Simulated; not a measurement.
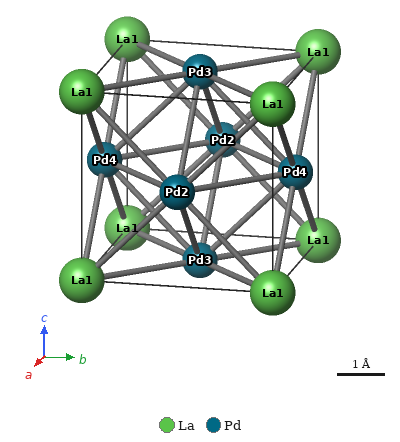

Figure 1. The structure as given in the input (ball-and-stick view of the cell of the calculation, seen slightly off an axis; atoms are numbered from 1 in the order of the input). Near neighbours in the crystal (not all of them lie inside the picture): La has 12 Pd at 2.99 Å; Pd has 4 La at 2.99 Å and 8 Pd at 2.99 Å.

**Two runs on LaPd₃**

System: LaPd₃ (4 atoms in the cell).
Method of the first run: DFT PBEsol + D3(BJ), scalar-relativistic, plane waves, PAW, no spin polarisation.

Text and figures count atoms from 1; the logs count them from 0 in places.

### Input, the first run
```yaml
crystal:
  lattice:
    - [4.2279988746, 0.0, 0.0]
    - [0.0, 4.2279988746, 0.0]
    - [0.0, 0.0, 4.2279988746]
  atoms:
    - { symbol: La, position: [0.0, 0.0, 0.0] }
    - { symbol: Pd, position: [0.0, 0.5, 0.5] }
    - { symbol: Pd, position: [0.5, 0.5, 0.0] }
    - { symbol: Pd, position: [0.5, 0.0, 0.5] }
basis:
  ecutwfc: 420
  ecutrho_ratio: 4
kpoints:
  mp_grid: { grid: [6, 6, 6] }
hamiltonian:
  xc: pbesol
  dispersion: d3bj
scf:
  occupations: { method: gaussian, width: 0.05 }
output:
  forces: true
  stress: true
  eigenvalues: true
```

Launched with:
```bash
dft run input.yaml --threads 4 --pin off --max-ram 6144MiB --backend cpu --events-out ev --progress --plain --runs-dir out
```

Hardware: 4 threads of Arm Neoverse V1, 24 GiB of memory available, shared host.

### Output, shortened to warnings, some set-up lines, iterations and results (the first run)
```
Basis set: ecut = 420 eV, 1419 PW (Γ), exchange–correlation on 60×60×60 points (8 copies of the dense FFT grid, shifted against one another)
Symmetry: 48 space group operations
k-points: 20 of 216
Initial density: superposition of atomic densities (neutral atoms: chi_scale 0, normalization atom), corrected by the library's trained network
[...]
SCF iter   1: F=—  HF=-26886.639925 eV  |F-HF|=—  |Δ(HF+E_count)|=         —  Δρ=1.09e-2  dr2=1.15e-1  ethr=1.77e-3  ⟨swp⟩=4.5  Hψ=2671  notcnv=0
SCF iter   2: F=—  HF=-26886.619978 eV  |F-HF|=—  |Δ(HF+E_count)|=   1.99e-2  Δρ=2.93e-3  dr2=8.75e-3  ethr=1.77e-4  ⟨swp⟩=2.4  Hψ=1635  notcnv=0  defer=34
SCF iter   3: F=—  HF=-26886.618352 eV  |F-HF|=—  |Δ(HF+E_count)|=   1.63e-3  Δρ=7.94e-4  dr2=4.43e-4  ethr=1.35e-5  ⟨swp⟩=2.0  Hψ=1146  notcnv=0  defer=14
SCF iter   4: F=—  HF=-26886.618269 eV  |F-HF|=—  |Δ(HF+E_count)|=   8.29e-5  Δρ=1.48e-4  dr2=1.22e-5  ethr=6.81e-7  ⟨swp⟩=2.0  Hψ=1252  notcnv=0  defer=14
SCF iter   5: F=—  HF=-26886.618328 eV  |F-HF|=—  |Δ(HF+E_count)|=   5.93e-5  Δρ=4.27e-5  dr2=1.21e-6  ethr=1.88e-8  ⟨swp⟩=2.0  Hψ=1253  notcnv=0  defer=14
SCF iter   6: F=-26886.618328 eV  HF=-26886.618328 eV  |F-HF|=1.13e-8  |Δ(HF+E_count)|=   1.81e-7  Δρ=5.99e-6  dr2=2.79e-8  ethr=1.54e-10  ⟨swp⟩=7.6  Hψ=3824  notcnv=0
SCF 1 converged in 6 iterations: F = -26886.618328 eV  dr2 = 2.79e-8
SCF converged after 6 iterations
Free energy (F): -26886.618328 eV
Harris-Foulkes:  -26886.618328 eV  (|F-HF|=1.13e-8)
Internal energy: -26886.615563 eV  (E = F + TS)
E sigma→0 (E₀):  -26886.616946 eV
Entropy (-TS):   -0.002765 eV (-0.691 meV/atom)
Fermi energy:    16.595512 eV
--- Per-component energies (eV) ---
  E_band       = -550.637957
  E_kinetic    = 1739.528030
  E_local      = -6724.001010  (includes V_loc(G=0)·N_el)
  E_nonlocal   = 756.350373
  E_hartree    = 2759.220288
  E_xc         = -642.190109
  E_vxc        = -781.751480  (∫ρ·V_xc dr)
  E_paw        = -16386.402275  (= ΣΔE_a)
  E_vpaw       = -1059.193858  (= ΣTr[D̂ρ^β])
  E_aug_tail   = 0.000706  (compensation charges beyond the density's cutoff)
  E_ewald      = -8387.801823
  E_disp       = -2.396824  (pairwise vdW)
  E_core_change = 1.077082  (= ΣΔE_core)
  E_smearing   = -0.002765  (= −TS)
  E_closure    = -0.000000  (closes the sum)
  Σ components = -26886.618328   (vs F -26886.618328, Δ=0.00e0)
--- Forces (eV/Å), atoms counted from 1 ---
  atom   1  La    -0.00000000     0.00000000     0.00000000
  atom   2  Pd     0.00000000    -0.00000000     0.00000000
  atom   3  Pd     0.00000000    -0.00000000     0.00000000
  atom   4  Pd     0.00000000    -0.00000000     0.00000000
  max |Σ_I F_I| component: 1.89e-28 eV/Å
--- Stress (GPa, compression-positive) ---
      -11.085470      -0.000000      -0.000000
       -0.000000     -11.085470       0.000000
        0.000000       0.000000     -11.085470
  P = ⅓ Tr σ = -11.0855 GPa (-110.855 kbar)
```

The input of the second run differs as follows (lines with − go, lines with + come):
```diff
-    - [4.2279988746, 0.0, 0.0]
-    - [0.0, 4.2279988746, 0.0]
-    - [0.0, 0.0, 4.2279988746]
+    - [4.147538964, 0.0, 0.0]
+    - [0.0, 4.147538964, 0.0]
+    - [0.0, 0.0, 4.147538964]
-  xc: pbesol
+  xc: blyp
```

How does the second run compare with the first run?

The total energies belong to different methods, so their difference says nothing on which is more stable or more accurate. The pressure goes from −11.09 to 2.65 GPa. The volume per atom goes from 18.89 to 17.84 Å³. The functional changes from PBEsol to BLYP. The SCF takes 7 iterations against 6. The plane waves at Γ go from 1419 to 1365.

### Output, shortened to warnings, some set-up lines, iterations and results (the second run)
```
Basis set: ecut = 420 eV, 1365 PW (Γ), exchange–correlation on 60×60×60 points (8 copies of the dense FFT grid, shifted against one another)
Symmetry: 48 space group operations
k-points: 20 of 216
Initial density: superposition of atomic densities (neutral atoms: chi_scale 0, normalization atom), corrected by the library's trained network
[...]
SCF iter   1: F=—  HF=-27240.648381 eV  |F-HF|=—  |Δ(HF+E_count)|=         —  Δρ=1.26e-2  dr2=1.48e-1  ethr=1.77e-3  ⟨swp⟩=4.5  Hψ=2666  notcnv=0
SCF iter   2: F=—  HF=-27240.620605 eV  |F-HF|=—  |Δ(HF+E_count)|=   2.78e-2  Δρ=4.49e-3  dr2=1.02e-2  ethr=2.27e-4  ⟨swp⟩=2.0  Hψ=1442  notcnv=0  defer=32
SCF iter   3: F=—  HF=-27240.619618 eV  |F-HF|=—  |Δ(HF+E_count)|=   9.87e-4  Δρ=2.51e-3  dr2=3.86e-3  ethr=1.57e-5  ⟨swp⟩=2.4  Hψ=1472  notcnv=0  defer=12
SCF iter   4: F=—  HF=-27240.619794 eV  |F-HF|=—  |Δ(HF+E_count)|=   1.76e-4  Δρ=4.28e-4  dr2=9.38e-5  ethr=5.93e-6  ⟨swp⟩=2.4  Hψ=1288  notcnv=0  defer=12
SCF iter   5: F=—  HF=-27240.619888 eV  |F-HF|=—  |Δ(HF+E_count)|=   9.39e-5  Δρ=8.00e-5  dr2=4.23e-6  ethr=1.44e-7  ⟨swp⟩=2.0  Hψ=1278  notcnv=0  defer=12
SCF iter   6: F=—  HF=-27240.619892 eV  |F-HF|=—  |Δ(HF+E_count)|=   4.16e-6  Δρ=2.01e-5  dr2=2.36e-7  ethr=6.51e-9  ⟨swp⟩=2.0  Hψ=1223  notcnv=0  defer=12
SCF iter   7: F=-27240.619892 eV  HF=-27240.619892 eV  |F-HF|=8.00e-9  |Δ(HF+E_count)|=   1.24e-7  Δρ=6.34e-6  dr2=3.15e-8  ethr=1.54e-10  ⟨swp⟩=8.8  Hψ=3370  notcnv=0
SCF 1 converged in 7 iterations: F = -27240.619892 eV  dr2 = 3.15e-8
SCF converged after 7 iterations
Free energy (F): -27240.619892 eV
Harris-Foulkes:  -27240.619892 eV  (|F-HF|=8.00e-9)
Internal energy: -27240.617048 eV  (E = F + TS)
E sigma→0 (E₀):  -27240.618470 eV
Entropy (-TS):   -0.002844 eV (-0.711 meV/atom)
Fermi energy:    18.641111 eV
--- Per-component energies (eV) ---
  E_band       = -435.385220
  E_kinetic    = 1751.846849
  E_local      = -6483.899912  (includes V_loc(G=0)·N_el)
  E_nonlocal   = 743.960989
  E_hartree    = 2689.252500
  E_xc         = -639.532287
  E_vxc        = -774.619095  (∫ρ·V_xc dr)
  E_paw        = -16746.099639  (= ΣΔE_a)
  E_vpaw       = -1051.194260  (= ΣTr[D̂ρ^β])
  E_aug_tail   = 0.000603  (compensation charges beyond the density's cutoff)
  E_ewald      = -8550.520436
  E_disp       = -5.974049  (pairwise vdW)
  E_core_change = 0.348333  (= ΣΔE_core)
  E_smearing   = -0.002844  (= −TS)
  E_closure    = 0.000000  (closes the sum)
  Σ components = -27240.619892   (vs F -27240.619892, Δ=0.00e0)
--- Forces (eV/Å), atoms counted from 1 ---
  atom   1  La    -0.00000000     0.00000000     0.00000000
  atom   2  Pd     0.00000000     0.00000000    -0.00000000
  atom   3  Pd     0.00000000     0.00000000     0.00000000
  atom   4  Pd     0.00000000    -0.00000000    -0.00000000
  max |Σ_I F_I| component: 1.98e-28 eV/Å
--- Stress (GPa, compression-positive) ---
        2.646424       0.000000       0.000000
        0.000000       2.646424       0.000000
        0.000000       0.000000       2.646424
  P = ⅓ Tr σ = 2.6464 GPa (26.464 kbar)
```

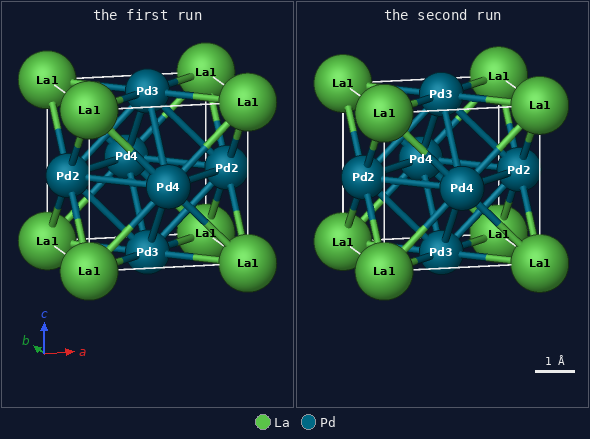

Figure 2. The two input geometries at one scale (ball-and-stick view of the cell of the calculation, seen slightly off an axis). The atoms keep their places relative to the cell (all moves are under 0.005 Å). The volume changes by −5.6 %, with a = b = c 4.228 → 4.148 Å (−1.9 %). Among the contacts that change: La1–Pd2 2.990 → 2.933 Å, Pd2–Pd3 2.990 → 2.933 Å.

### The two runs side by side

| quantity | the first run | the second run |
| --- | --- | --- |
| outcome | converged | converged |
| free energy per atom (eV) | −6721.6546 | −6810.1550 |
| energy per atom, smearing taken to zero (eV) | −6721.6542 | −6810.1546 |
| gap on the mesh (eV) | 0.00 | 0.00 |
| pressure (GPa) | −11.09 | 2.65 |
| volume per atom (Å³) | 18.89 | 17.84 |
| largest force (eV/Å) | 0.000 | 0.000 |
| SCF iterations | 6 | 7 |
| irreducible k-points | 20 | 20 |
| plane waves at Γ | 1419 | 1365 |
| wall time (shared host) | 1.1 s | 1.1 s |

For the first run: The cell is under a tension of 11.1 GPa at this level, so it is not at its volume of zero pressure.
